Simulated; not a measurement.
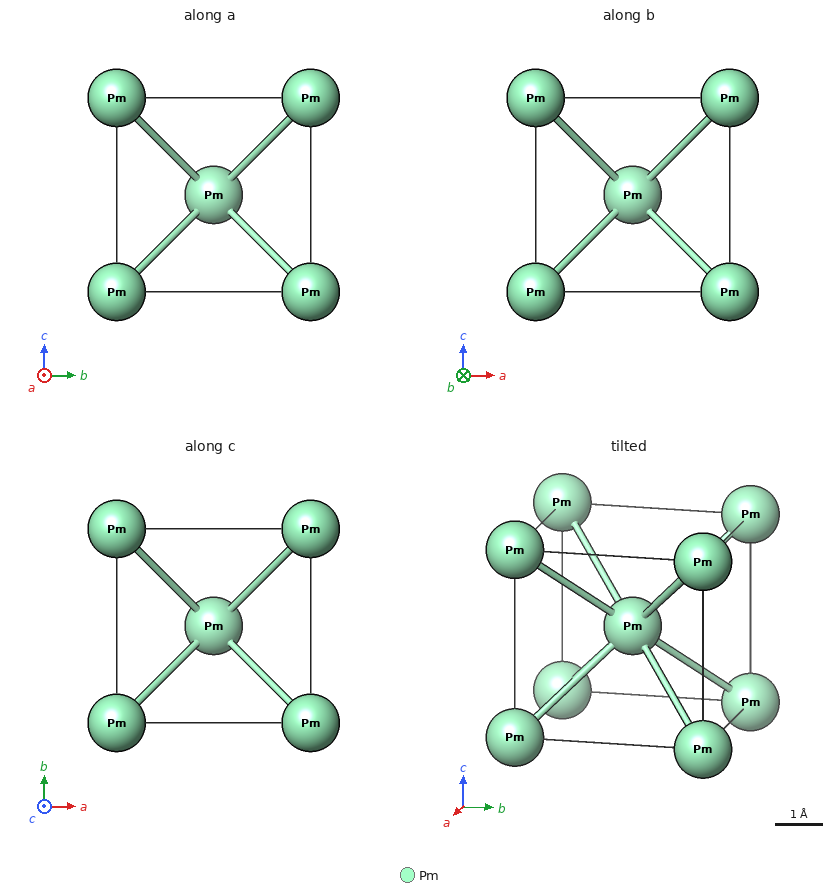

This ball-and-stick model is shown along the a axis, along the b axis, along the c axis and slightly off an axis. The lines enclose the conventional unit cell; boundary atoms appear with their images.

Lattice parameters: a = 4.133 Å, b = 4.133 Å, c = 4.133 Å, α = 90.00°, β = 90.00°, γ = 90.00°. Put a along x and b in the xy plane.

Write down what is shown as a POSCAR file.

```
Pm
1.0
     4.133    0.000    0.000
     0.000    4.133    0.000
     0.000    0.000    4.133
Pm
2
Direct
  0.0000 0.0000 0.0000
  0.5000 0.5000 0.5000
```

Provenance: a structure type filled with this element by a generator (whether the element takes this form wasn't checked). Earlier steps of the study may have refined or changed the cell and positions. It was run through an electronic-structure code as a DFT input.

At this level of theory the cell isn't at rest (compressed, at 6 GPa), so its distances can differ from those at equilibrium, the more so the softer the solid.

Run time: the PBE+U single point behind this needed 5.4 s (wall time) on 4 threads (processor not recorded). The program was a development build.
